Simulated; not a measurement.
## Mending a single-point calculation on Ni

System: Ni (2 atoms in the cell).
Method of run A: DFT, PBEsol, plane waves, PAW.

Text and figures count atoms from 1; the logs count them from 0 in places.

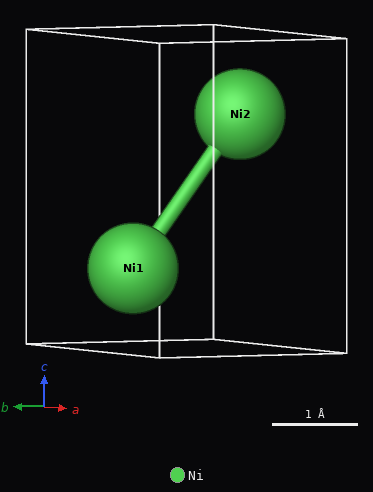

Figure 1. The structure as given in the input (ball-and-stick view of the cell of the calculation, seen at an oblique angle; atoms are numbered from 1 in the order of the input). An atom can appear more than once, as a periodic image.

## The input, run A
```yaml
crystal:
  lattice:
    - [2.2734791739, 0.0, 0.0]
    - [-1.136739587, 1.9688907196, 0.0]
    - [0.0, 0.0, 3.727609232]
  atoms:
    - { symbol: Ni, position: [0.3333333333, 0.6666666667, 0.25], spin: 1.0 }
    - { symbol: Ni, position: [0.6666666667, 0.3333333333, 0.75], spin: 1.0 }
magnetization:
  spin_polarized: true
kpoints:
  mp_grid: { grid: [18, 18, 10] }
scf:
  occupations: { method: fermi_dirac, width: 0.3 }
  n_extra_bands: 0
  max_iter: 75
hamiltonian:
  xc: pbesol
  pseudopotentials: { kind: paw }
output:
  forces: true
  stress: true
  eigenvalues: true
  populations: true
```

Launched with:
```bash
dft run input.yaml --threads 1 --pin off --max-ram 3072MiB --backend cpu --events-out ev --progress --plain --runs-dir out
```

Hardware: 1 thread of Arm Neoverse V1, 24 GiB of memory available, shared host.

## Output (run A)
```
Error: inconsistent input (scf.n_extra_bands): n_bands = 18 cannot host the net starting moment |Σ_I m_I| = 2.0000 μB: with N_el = 36 the majority spin channel must hold (N_el + |M|)/2 = 19.0000 electrons at no more than one per band — at least 19 bands (18 bands cap the reachable moment at 2·n_bands − N_el = 0.0000 μB); raise scf.n_extra_bands until at least 19 bands are solved (omitted, it auto-derives to 24)
```

> Diagnose this run and give a change of the input that cures it.

The input was spoiled on purpose: too few bands (`scf.n_extra_bands` and `scf.occupations`). Smearing needs empty bands above the Fermi level. The program refused the input: “inconsistent input (scf.n_extra_bands): n_bands = 18 cannot host the net starting moment |Σ_I m_I| = 2.0000 μB: with N_el = 36 the majority spin channel must hold (N_el + |M|)/2 = 19.0000 electrons at no more than one per band — at least 19 bands (18 bands cap the reachable moment at 2·n_bands − N_el = 0.0000 μB) …”

A run of the same system that converges differs from this input as follows (lines with − go, lines with + come):
```diff
-  occupations: { method: fermi_dirac, width: 0.3 }
-  n_extra_bands: 0
-  max_iter: 75
+  occupations: { method: fermi_dirac, width: 0.1 }
```

## Output, shortened to warnings, some set-up lines, iterations and results (run B)
```
Basis set: ecut = 420 eV, 313 PW (Γ), exchange–correlation on 32×32×50 points (8 copies of the dense FFT grid, shifted against one another)
Symmetry: 24 space group operations
k-points: 222 of 3240
Initial density: superposition of atomic densities (chi_scale 0.1, normalization cell)
[...]
SCF iter   1: F=—  HF=-11606.394198 eV  |F-HF|=—  |Δ(HF+E_count)|=         —  Δρ=9.60e-2 (↑9.60e-2 ↓9.24e-2)  dr2=3.30e0  dr2_m=2.08e-2  M=1.621 μB ∫|m|=1.680 μB  β_m=0.30  …
SCF iter   2: F=—  HF=-11605.936332 eV  |F-HF|=—  |Δ(HF+E_count)|=   4.58e-1  Δρ=2.71e-2 (↑2.71e-2 ↓2.21e-2)  dr2=7.29e-2  dr2_m=6.23e-2  M=1.444 μB ∫|m|=1.515 μB  β_m=0.31  …
SCF iter   3: F=—  HF=-11607.141068 eV  |F-HF|=—  |Δ(HF+E_count)|=    1.20e0  Δρ=3.51e-2 (↑1.61e-2 ↓3.51e-2)  dr2=3.96e-2  dr2_m=8.16e-2  M=1.331 μB ∫|m|=1.413 μB  β_m=0.49  …
SCF iter   4: F=—  HF=-11608.610897 eV  |F-HF|=—  |Δ(HF+E_count)|=    1.47e0  Δρ=3.51e-2 (↑9.00e-3 ↓3.51e-2)  dr2=1.31e-1  dr2_m=4.06e-2  M=1.191 μB ∫|m|=1.286 μB  β_m=0.83  …
SCF iter   5: F=—  HF=-11609.039552 eV  |F-HF|=—  |Δ(HF+E_count)|=   4.29e-1  Δρ=6.98e-3 (↑2.43e-3 ↓6.98e-3)  dr2=2.86e-3  dr2_m=3.11e-3  M=1.107 μB ∫|m|=1.210 μB  β_m=0.91  …
SCF iter   6: F=—  HF=-11609.047479 eV  |F-HF|=—  |Δ(HF+E_count)|=   7.93e-3  Δρ=6.13e-3 (↑3.70e-3 ↓6.13e-3)  dr2=8.49e-3  dr2_m=2.79e-4  M=1.090 μB ∫|m|=1.193 μB  β_m=0.91  …
SCF iter   7: F=—  HF=-11609.046993 eV  |F-HF|=—  |Δ(HF+E_count)|=   4.86e-4  Δρ=8.19e-4 (↑1.81e-4 ↓8.19e-4)  dr2=5.43e-5  dr2_m=3.12e-5  M=1.092 μB ∫|m|=1.193 μB  β_m=0.89  …
SCF iter   8: F=—  HF=-11609.047006 eV  |F-HF|=—  |Δ(HF+E_count)|=   1.32e-5  Δρ=9.05e-5 (↑6.14e-5 ↓9.05e-5)  dr2=2.09e-6  dr2_m=3.96e-8  M=1.093 μB ∫|m|=1.194 μB  β_m=0.93  …
SCF iter   9: F=—  HF=-11609.047007 eV  |F-HF|=—  |Δ(HF+E_count)|=   9.41e-7  Δρ=4.12e-5 (↑1.15e-5 ↓4.12e-5)  dr2=2.39e-7  dr2_m=3.95e-8  M=1.092 μB ∫|m|=1.194 μB  β_m=0.94  …
SCF iter  10: F=—  HF=-11609.047007 eV  |F-HF|=—  |Δ(HF+E_count)|=   1.79e-8  Δρ=1.68e-6 (↑1.68e-6 ↓1.38e-6)  dr2=7.64e-10  dr2_m=3.44e-11  M=1.092 μB ∫|m|=1.194 μB  β_m=0.94 …
SCF iter  11: F=-11609.047007 eV  HF=-11609.047007 eV  |F-HF|=4.37e-11  |Δ(HF+E_count)|=  1.33e-10  Δρ=5.18e-7 (↑3.10e-7 ↓5.18e-7)  dr2=6.00e-11  dr2_m=3.46e-12  M=1.092 μB …
SCF 1 converged in 11 iterations: F = -11609.047007 eV  dr2 = 6.00e-11
SCF converged after 11 iterations
Magnetization: 1.0924 μB (18.5462 up, 17.4538 down)
Absolute magnetization: 1.1958 μB (∫|ρ↑−ρ↓|, with the PAW one-centre terms)
Spin contamination: 0.0060 ħ² per cell (⟨S²⟩ above its minimum at these occupations)
Per-site moments (μB) at R_I (Å): [(0.5693902356670597, 0.9378101592403567), (0.5693902356670595, 0.9378101592403567)]
Free energy (F): -11609.047007 eV
Harris-Foulkes:  -11609.047007 eV  (|F-HF|=4.37e-11)
Internal energy: -11608.947821 eV  (E = F + TS)
E sigma→0 (E₀):  -11608.997414 eV
Entropy (-TS):   -0.099187 eV (-49.593 meV/atom)
Fermi energy:    24.956064 eV
--- Per-component energies (eV) ---
  E_band       = -346.500506
  E_kinetic    = 578.476531
  E_local      = -5977.950901  (includes V_loc(G=0)·N_el)
  E_nonlocal   = 1271.173228
  E_hartree    = 2523.975874
  E_xc         = -175.014158
  E_vxc        = -226.706754  (∫ρ·V_xc dr)
  E_paw        = -3186.232298  (= ΣΔE_a)
  E_vpaw       = -1039.445995  (= ΣTr[D̂ρ^β])
  E_aug_tail   = 0.000855  (compensation charges beyond the density's cutoff)
  E_ewald      = -6643.771530
  E_core_change = 0.394578  (= ΣΔE_core)
  E_smearing   = -0.099187  (= −TS)
  E_closure    = 0.000000  (closes the sum)
  Σ components = -11609.047007   (vs F -11609.047007, Δ=0.00e0)
--- Forces (eV/Å), atoms counted from 1 ---
  atom   1  Ni    -0.00000000    -0.00000000     0.00000000
  atom   2  Ni     0.00000000     0.00000000     0.00000000
  max |Σ_I F_I| component: 9.25e-18 eV/Å
--- Stress (GPa, compression-positive) ---
       86.592793      -0.000000       0.000000
       -0.000000      86.592793       0.000000
        0.000000       0.000000      86.728254
  P = ⅓ Tr σ = 86.6379 GPa (866.379 kbar)
--- Löwdin populations: 2 sites ---
  site symbol       q [e]    m [muB]
     0     Ni     17.7873     0.5659
     1     Ni     17.7873     0.5659
  spilling = 0.011817 (of n_electrons = 36.000000)
```

## The two runs side by side

| quantity | run A | run B |
| --- | --- | --- |
| outcome | refused | converged |
| free energy per atom (eV) | – | −5804.5235 |
| net moment of the cell (μB) | – | 1.09 |
| absolute moment of the cell (μB) | – | 1.20 |
| pressure (GPa) | – | 86.64 |
| volume per atom (Å³) | – | 8.34 |
| largest force (eV/Å) | – | 0.000 |
| SCF iterations | – | 11 |
| irreducible k-points | – | 222 |
| plane waves at Γ | – | 313 |

Notes on run B: The cell is under a pressure of 87 GPa at this level, so it is not at its volume of zero pressure.
